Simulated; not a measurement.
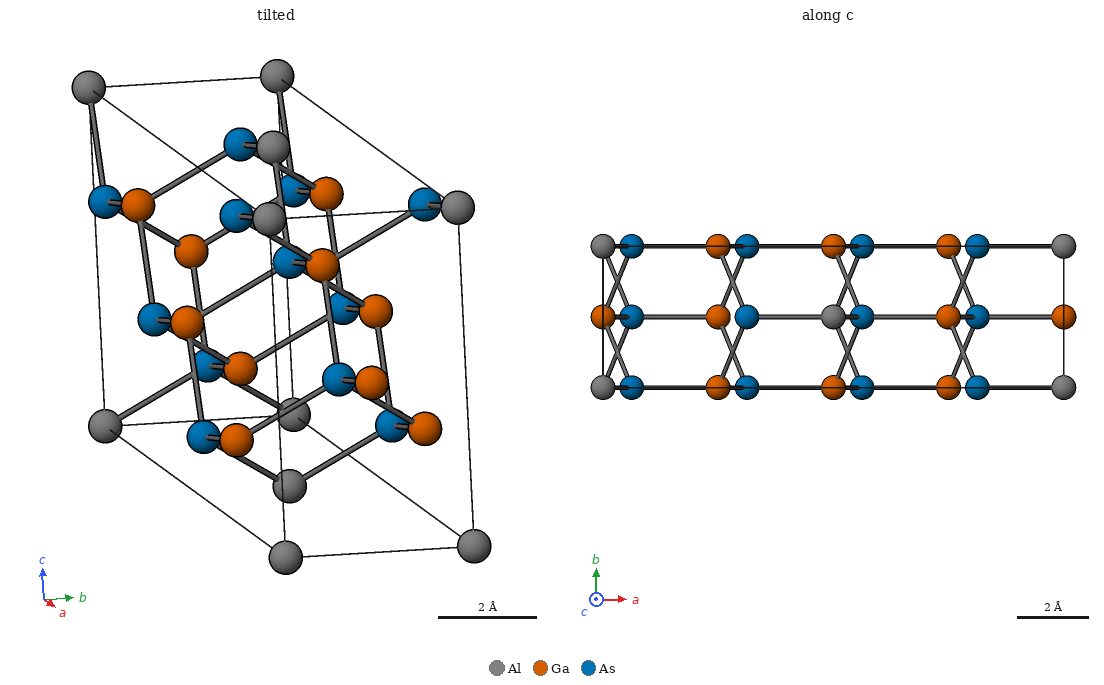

We look at a ball-and-stick model of the crystal slightly off an axis and along the c axis. One conventional unit cell is framed, with atoms on its boundary repeated.

AlGa$_{3}$As$_{4}$, space group Cm (No. 8), a = 13.297 Å, b = 4.013 Å, c = 6.941 Å, α = 90.00°, β = 100.07°, γ = 90.00°. The initial geometry was a structure type filled with these elements by a generator (whether the compound takes this form wasn't checked). Earlier steps of the study, as a rule a relaxation of our own, may have changed the cell and positions, so they can lie some per cent off the listed ones. A calculation with the program used it as input.

This one geometry was computed with an electronic-structure code (DFT, plane waves, PAW) at five levels of theory: PBE, PBE with spin-orbit coupling, r2SCAN, HSE06 and PBE0. It was relaxed beforehand with r2SCAN.

> Which level gives the highest pressure at this volume, and what does that say about its equilibrium volume?

Highest: PBE (2.5 GPa) and PBE with spin-orbit coupling (2.5 GPa), which points to the largest equilibrium volume. Lowest, with the smallest volume: r2SCAN (0.0 GPa), HSE06 (0.5 GPa) and PBE0 (0.3 GPa). Levels within 0.5 GPa of each other can't be told apart.

> How does the band gap change with the level of theory?

PBE with spin-orbit coupling: a gap of 0.63 eV, direct; PBE: a gap of 0.74 eV, direct; r2SCAN: a gap of 1.22 eV, direct; HSE06: a gap of 1.61 eV, direct; PBE0: a gap of 2.22 eV, direct.

> Collect the results in a table.

| level | cutoff (eV) | k-mesh of the run's cell | gap (eV) | pressure (GPa) |
| --- | --- | --- | --- | --- |
| PBE | 420 | 6×6×4 | 0.74 | 2.5 |
| PBE with spin-orbit coupling | 420 | 6×6×4 | 0.63 | 2.5 |
| r2SCAN | 500 | 6×6×4 | 1.22 | 0.0 |
| HSE06 | 420 | 4×4×2 | 1.61 | 0.5 |
| PBE0 | 420 | 4×4×2 | 2.22 | 0.3 |

Gaps are taken on the k-mesh, the band path or extra points of each run.

Run times: 5 timed runs behind this (inputs of 8 atoms) took 26 s to 3.5 min of wall time each (median 2.2 min), on 4 threads of Arm Neoverse V1. For example: PBE band structure, 26 s; r2SCAN single point, 34 s; HSE06 single point, 3.5 min; PBE0 single point, 3.5 min. Launch command: `dft run input.yaml --threads 4 --pin off --max-ram 6451MiB --backend cpu --events-out ev --progress --plain --runs-dir out`. The times give a sense of scale, and aren't a controlled comparison. The hosts were shared, and the program was a development build.
